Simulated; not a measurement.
## What a change does: geometry relaxation on LaNi2Si2

System: LaNi2Si2 (5 atoms in the cell).
Method of run 1: DFT with r2SCAN, PAW plane waves, no spin polarisation.

The structure is a generated one, with these elements put on the sites of a known structure type; it need not be a known phase. Text and figures count atoms from 1; the logs count them from 0 in places.

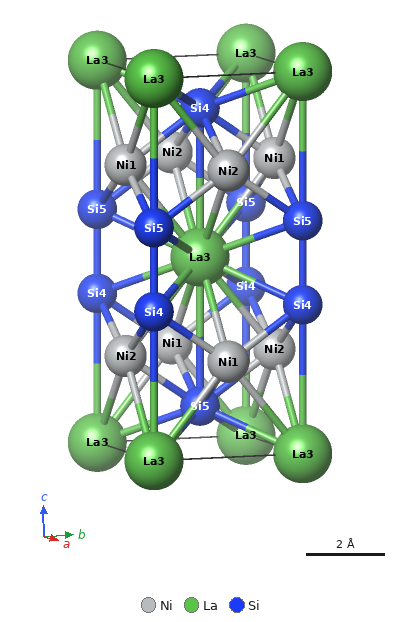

The input geometry (ball-and-stick view of the cell 2 times as large as that of the calculation, set on its symmetry axes, seen slightly off an axis; atoms are numbered from 1 in the order of the input).

**Input file, run 1**
```yaml
crystal:
  lattice:
    - [0.0, 4.090645, 0.0]
    - [4.090645, 0.0, 0.0]
    - [2.045323, 2.045323, -4.948144]
  atoms:
    - { symbol: Ni, position: [0.75, 0.25, 0.5] }
    - { symbol: Ni, position: [0.25, 0.75, 0.5] }
    - { symbol: La, position: [0.0, 0.0, 0.0] }
    - { symbol: Si, position: [0.39, 0.39, 0.22] }
    - { symbol: Si, position: [0.61, 0.61, 0.78] }
  symmetry: { tolerance: 0.0003 }
kpoints:
  mp_grid: { grid: [5, 5, 5], shift: [0, 0, 0] }
magnetization:
  spin_polarized: false
scf:
  occupations: { method: fermi_dirac }
hamiltonian:
  pseudopotentials: { kind: paw }
  xc: r2scan
basis:
  ecutwfc: 500
output:
  forces: true
  stress: true
  eigenvalues: true
  write_density: true
  write_potential: true
  elf: true
  volumetric_format: npy
relax:
  max_steps: 40
  cell: {}
```

Command:
```bash
dft run input.yaml --threads 1 --pin off --max-ram 2560MiB --backend cpu --events-out ev --progress --plain --runs-dir out
```

Hardware: 1 thread of Intel Xeon @ 2.50GHz (Skylake/Cascade Lake), 96 GiB of memory available, shared host.

**Output, shortened to warnings, some set-up lines, iterations and results (run 1)**
```
Basis set: ecut = 500 eV, 2131 PW (Γ), exchange–correlation on 120×120×180 points (64 copies of the dense FFT grid, shifted against one another)
Symmetry: 16 space group operations
k-points: 18 of 125
Initial density: superposition of atomic densities (neutral atoms: chi_scale 0, normalization atom), corrected by the library's trained network
[...]
SCF iter   1: F=—  HF=-19236.506622 eV  |F-HF|=—  |Δ(HF+E_count)|=         —  Δρ=4.09e-2  dr2=1.32e0  dr2_τ=1.02e-1  ethr=1.77e-3  ⟨swp⟩=5.7  Hψ=2485  notcnv=0
SCF iter   2: F=—  HF=-19236.832684 eV  |F-HF|=—  |Δ(HF+E_count)|=   3.26e-1  Δρ=6.67e-2  dr2=2.48e0  dr2_τ=1.40e-2  ethr=1.77e-3  ⟨swp⟩=3.1  Hψ=1162  notcnv=0
SCF iter   3: F=—  HF=-19236.614742 eV  |F-HF|=—  |Δ(HF+E_count)|=   2.18e-1  Δρ=1.91e-2  dr2=1.72e-1  dr2_τ=2.36e-3  ethr=1.77e-3  ⟨swp⟩=2.2  Hψ=881  notcnv=0
SCF iter   4: F=—  HF=-19236.590749 eV  |F-HF|=—  |Δ(HF+E_count)|=   2.40e-2  Δρ=1.23e-2  dr2=8.72e-2  dr2_τ=7.46e-4  ethr=3.13e-4  ⟨swp⟩=3.7  Hψ=1165  notcnv=0
SCF iter   5: F=—  HF=-19236.586064 eV  |F-HF|=—  |Δ(HF+E_count)|=   4.68e-3  Δρ=9.00e-4  dr2=9.76e-4  dr2_τ=1.08e-5  ethr=1.59e-4  ⟨swp⟩=2.2  Hψ=824  notcnv=0
[... 62 lines ...]
SCF iter   5: F=—  HF=-19237.328477 eV  |F-HF|=—  |Δ(HF+E_count)|=   2.73e-8  Δρ=4.44e-6  dr2=1.33e-8  dr2_τ=2.53e-10  ethr=4.22e-11  ⟨swp⟩=2.1  Hψ=841  notcnv=0
SCF iter   6: F=—  HF=-19237.328477 eV  |F-HF|=—  |Δ(HF+E_count)|=  5.60e-10  Δρ=7.17e-7  dr2=4.67e-10  dr2_τ=1.74e-11  ethr=2.42e-11  ⟨swp⟩=2.2  Hψ=808  notcnv=0
SCF iter   7: F=-19237.328477 eV  HF=-19237.328477 eV  |F-HF|=3.64e-12  |Δ(HF+E_count)|=  8.00e-11  Δρ=9.39e-8  dr2=9.40e-12  dr2_τ=2.74e-13  ethr=1.00e-12  ⟨swp⟩=5.1  …
SCF 7 converged in 7 iterations: F = -19237.328477 eV  dr2 = 9.40e-12
relax step   7: F+E_penalty+E_count = -19237.32847695 eV  Δ(F+E_penalty+E_count) = +6.104e-4 eV  max|allowed force component| = 4.529e-4 eV/Å  Δτ_max = 0.0000 Å  P = -0.001 …
basis re-selected at this cell: Δ(F+E_penalty+E_count) = +6.104e-4 eV, ΔP = -0.006 GPa vs the last step (what re-selecting the basis moved, of the pressure what is left beyond the Pulay correction that the steps carried, after the strain that the cell walked since its last selection, with what the …
SCF converged after 7 iterations
Free energy (F): -19237.328477 eV
Harris-Foulkes:  -19237.328477 eV  (|F-HF|=3.64e-12)
Internal energy: -19237.211770 eV  (E = F + TS)
E sigma→0 (E₀):  -19237.270123 eV
Entropy (-TS):   -0.116707 eV (-23.341 meV/atom)
Fermi energy:    13.251295 eV
--- Per-component energies (eV) ---
  E_band       = -750.693115
  E_kinetic    = 845.779971
  E_local      = -10222.864717  (includes V_loc(G=0)·N_el)
  E_nonlocal   = 1424.485941
  E_hartree    = 4433.091468
  E_xc         = -396.205801
  E_vxc        = -499.399662  (∫ρ·V_xc dr)
  E_paw        = -9767.792699  (= ΣΔE_a)
  E_vpaw       = -1194.873074  (= ΣTr[D̂ρ^β])
  E_aug_tail   = 0.000502  (compensation charges beyond the density's cutoff)
  E_vtau       = 29.995022  (kinetic-family band-sum trace: ∫τ·v_τ [+ j·A + Jᵃ·Aᵃ] dr)
  E_ewald      = -5553.021945
  E_core_change = -0.684491  (= ΣΔE_core)
  E_smearing   = -0.116707  (= −TS)
  E_closure    = 0.000000  (closes the sum)
  Σ components = -19237.328477   (vs F -19237.328477, Δ=0.00e0)
--- Forces (eV/Å), atoms counted from 1 ---
  atom   1  Ni    -0.00000000     0.00000000     0.00000000
  atom   2  Ni     0.00000000    -0.00000000     0.00000000
  atom   3  La     0.00000000     0.00000000     0.00000000
  atom   4  Si     0.00000000     0.00000000    -0.00045290
  atom   5  Si    -0.00000000    -0.00000000     0.00045290
  max |Σ_I F_I| component: 1.08e-19 eV/Å
--- Stress (GPa, compression-positive) ---
       -0.005768       0.000000      -0.000000
        0.000000      -0.005768      -0.000000
       -0.000000      -0.000000       0.008369
  P = ⅓ Tr σ = -0.0011 GPa (-0.011 kbar)
--- Relaxed structure (6 steps of the walk, 6 accepted, 1 SCFs on fresh bases) ---
  F+E_penalty+E_count = -19237.32847695 eV   max|allowed force component| = 4.529e-4 eV/Å   (the final SCF, on the basis selected at the relaxed cell)
  cell:  # Å, volume = 81.4676 Å³
    - [-5.230569808130767e-15, 4.097934736267078, 2.07044031680696e-7]
    - [4.097934736267078, -5.230569808065238e-15, 2.07044031679399e-7]
[...]
```

Run 2 used a changed input.

**The two runs side by side**

| quantity | run 1 | run 2 |
| --- | --- | --- |
| outcome | converged | converged |
| free energy per atom (eV) | −3847.4657 | −3847.6410 |
| energy per atom, smearing taken to zero (eV) | −3847.4540 | −3847.6294 |
| pressure (GPa) | 0.00 | −0.01 |
| volume per atom (Å³) | 16.29 | 16.11 |
| largest force (eV/Å) | 0.000 | 0.000 |
| SCF iterations | 58 | 57 |
| irreducible k-points | 18 | 18 |
| wall time (shared host) | 89 s | 83 s |

Which change of the input explains these differences?

The change (lines with − go, lines with + come):
```diff
+  dispersion: d3bjatm
```

The total energies belong to different models, so their difference says nothing on which is more stable or more accurate. The volume per atom goes from 16.29 to 16.11 Å³. The SCF takes 57 iterations over all geometry steps against 58.

**Output, shortened to warnings, some set-up lines, iterations and results (run 2)**
```
Basis set: ecut = 500 eV, 2131 PW (Γ), exchange–correlation on 120×120×180 points (64 copies of the dense FFT grid, shifted against one another)
Symmetry: 16 space group operations
k-points: 18 of 125
Initial density: superposition of atomic densities (neutral atoms: chi_scale 0, normalization atom), corrected by the library's trained network
[...]
SCF iter   1: F=—  HF=-19237.372190 eV  |F-HF|=—  |Δ(HF+E_count)|=         —  Δρ=4.09e-2  dr2=1.32e0  dr2_τ=1.02e-1  ethr=1.77e-3  ⟨swp⟩=5.7  Hψ=2485  notcnv=0
SCF iter   2: F=—  HF=-19237.698253 eV  |F-HF|=—  |Δ(HF+E_count)|=   3.26e-1  Δρ=6.67e-2  dr2=2.48e0  dr2_τ=1.40e-2  ethr=1.77e-3  ⟨swp⟩=3.1  Hψ=1162  notcnv=0
SCF iter   3: F=—  HF=-19237.480310 eV  |F-HF|=—  |Δ(HF+E_count)|=   2.18e-1  Δρ=1.91e-2  dr2=1.72e-1  dr2_τ=2.36e-3  ethr=1.77e-3  ⟨swp⟩=2.2  Hψ=881  notcnv=0
SCF iter   4: F=—  HF=-19237.456318 eV  |F-HF|=—  |Δ(HF+E_count)|=   2.40e-2  Δρ=1.23e-2  dr2=8.72e-2  dr2_τ=7.46e-4  ethr=3.13e-4  ⟨swp⟩=3.7  Hψ=1165  notcnv=0
SCF iter   5: F=—  HF=-19237.451633 eV  |F-HF|=—  |Δ(HF+E_count)|=   4.68e-3  Δρ=9.00e-4  dr2=9.76e-4  dr2_τ=1.08e-5  ethr=1.59e-4  ⟨swp⟩=2.2  Hψ=824  notcnv=0
[... 61 lines ...]
SCF iter   6: F=—  HF=-19238.205141 eV  |F-HF|=—  |Δ(HF+E_count)|=   1.39e-9  Δρ=9.24e-7  dr2=7.65e-10  dr2_τ=3.35e-11  ethr=4.21e-11  ⟨swp⟩=2.2  Hψ=818  notcnv=0
SCF iter   7: F=—  HF=-19238.205141 eV  |F-HF|=—  |Δ(HF+E_count)|=  2.69e-10  Δρ=2.70e-7  dr2=6.59e-11  dr2_τ=9.62e-13  ethr=1.39e-12  ⟨swp⟩=2.1  Hψ=900  notcnv=0
SCF iter   8: F=-19238.205141 eV  HF=-19238.205141 eV  |F-HF|=1.82e-11  |Δ(HF+E_count)|=  1.82e-11  Δρ=1.61e-7  dr2=2.09e-11  dr2_τ=1.71e-13  ethr=1.00e-12  ⟨swp⟩=6.3  …
SCF 7 converged in 8 iterations: F = -19238.205141 eV  dr2 = 2.09e-11
relax step   7: F+E_penalty+E_count = -19238.20514076 eV  Δ(F+E_penalty+E_count) = +9.987e-4 eV  max|allowed force component| = 3.639e-4 eV/Å  Δτ_max = 0.0000 Å  P = -0.008 …
basis re-selected at this cell: Δ(F+E_penalty+E_count) = +9.987e-4 eV, ΔP = -0.009 GPa vs the last step (what re-selecting the basis moved, of the pressure what is left beyond the Pulay correction that the steps carried, after the strain that the cell walked since its last selection, with what the …
SCF converged after 8 iterations
Free energy (F): -19238.205141 eV
Harris-Foulkes:  -19238.205141 eV  (|F-HF|=1.82e-11)
Internal energy: -19238.088548 eV  (E = F + TS)
E sigma→0 (E₀):  -19238.146844 eV
Entropy (-TS):   -0.116593 eV (-23.319 meV/atom)
Fermi energy:    13.423992 eV
--- Per-component energies (eV) ---
  E_band       = -741.571588
  E_kinetic    = 846.956700
  E_local      = -10180.500998  (includes V_loc(G=0)·N_el)
  E_nonlocal   = 1424.437765
  E_hartree    = 4416.134660
  E_xc         = -396.730182
  E_vxc        = -500.170500  (∫ρ·V_xc dr)
  E_paw        = -9767.684265  (= ΣΔE_a)
  E_vpaw       = -1194.604597  (= ΣTr[D̂ρ^β])
  E_aug_tail   = 0.000497  (compensation charges beyond the density's cutoff)
  E_vtau       = 30.039659  (kinetic-family band-sum trace: ∫τ·v_τ [+ j·A + Jᵃ·Aᵃ] dr)
  E_ewald      = -5579.137587
  E_disp       = -0.880647  (pairwise vdW)
  E_core_change = -0.684491  (= ΣΔE_core)
  E_smearing   = -0.116593  (= −TS)
  E_closure    = 0.000000  (closes the sum)
  Σ components = -19238.205141   (vs F -19238.205141, Δ=0.00e0)
--- Forces (eV/Å), atoms counted from 1 ---
  atom   1  Ni     0.00000000    -0.00000000    -0.00000000
  atom   2  Ni    -0.00000000     0.00000000     0.00000000
  atom   3  La     0.00000000     0.00000000     0.00000000
  atom   4  Si    -0.00000000    -0.00000000     0.00036387
  atom   5  Si     0.00000000     0.00000000    -0.00036387
  max |Σ_I F_I| component: 1.39e-17 eV/Å
--- Stress (GPa, compression-positive) ---
       -0.009456      -0.000000      -0.000000
       -0.000000      -0.009456      -0.000000
       -0.000000      -0.000000      -0.005317
  P = ⅓ Tr σ = -0.0081 GPa (-0.081 kbar)
--- Relaxed structure (6 steps of the walk, 6 accepted, 1 SCFs on fresh bases) ---
  F+E_penalty+E_count = -19238.20514076 eV   max|allowed force component| = 3.639e-4 eV/Å   (the final SCF, on the basis selected at the relaxed cell)
  cell:  # Å, volume = 80.5477 Å³
    - [-5.2138935315106065e-15, 4.085176377019657, 2.0639942841142853e-7]
[...]
```

For both runs: The run has no spin polarisation, so a magnetic state may lie lower.
